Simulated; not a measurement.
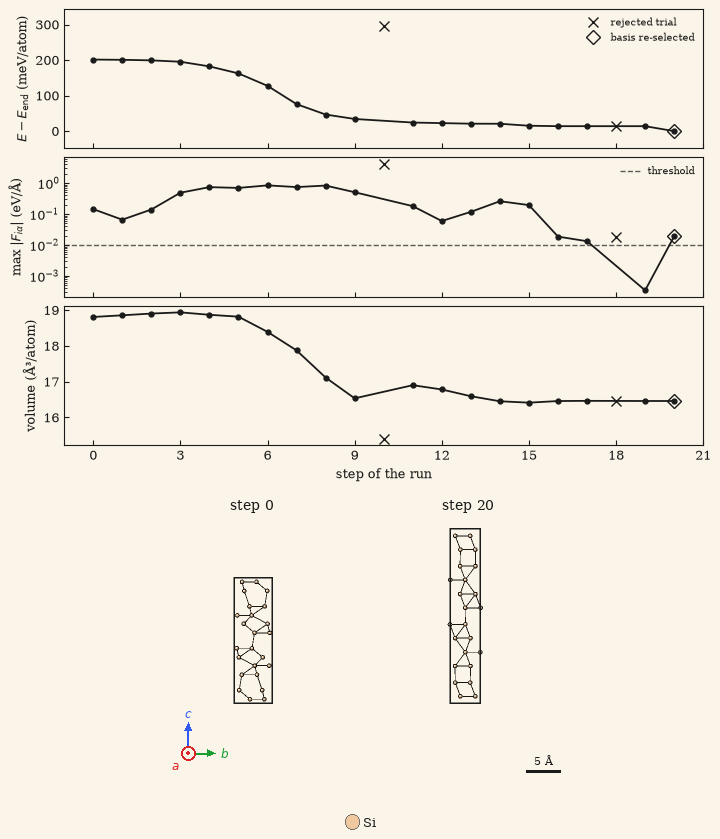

First and last geometry of a relaxation of solid Si (built on the alpha-boron_166 type), with the history of the run. Style: ball-and-stick. Shown: the conventional cell (3 times the calculation's cell), along the a axis. Lengths and directions refer to the drawn axes.

Case: alpha-boron type (R-3m, No. 166).

Computed with DFT PBEsol, scalar-relativistic, plane waves, PAW. Set-up: plane-wave cutoff 420 eV; k-point mesh 9 × 9 × 9; occupations gaussian; smearing width 0.1 eV; no spin polarisation; cell and atoms relaxed; force threshold 0.01 eV/Å; at most 80 steps.

### What do the curves and the structures tell?

The run was cut off at its time limit before the relaxation converged, so the last structure is only a point on the way. The largest moves relative to the cell, 0.49 Å, are those of Si atoms. The drawn cell changes as follows: a = b 6.497 → 5.156 Å (−20.6 %), c 18.522 → 25.739 Å (+39.0 %); the volume changes by −12.5 %. Near-neighbour distances that change, for instance: Si–Si 4.048 → 2.616 Å, Si–Si 2.699 → 4.116 Å, Si–Si 3.911 → 2.531 Å, Si–Si 2.449 → 2.540 Å. Bond angles that change, for instance: Si–Si–Si 111.6° → 62.3°, Si–Si–Si 63.9° → 107.4°, Si–Si–Si 100.2° → 60.9°. The space group stays R-3m (No. 166). After 17 accepted moves (20 points after the start) the energy has fallen by 202 meV per atom. Largest force component: 0.14 eV/Å at the start, 0.019 eV/Å at the end. Pressure: 0.36 GPa at the start and 0.35 GPa at the end. The line search rejected the trial steps at points 10, 18 of the run, counted from 0. At 1 point the geometry stayed and the basis and grid were re-selected for the new cell (energy shift of 14.0 meV per atom at most each time). The run took roughly 21 core-minutes on a shared host.
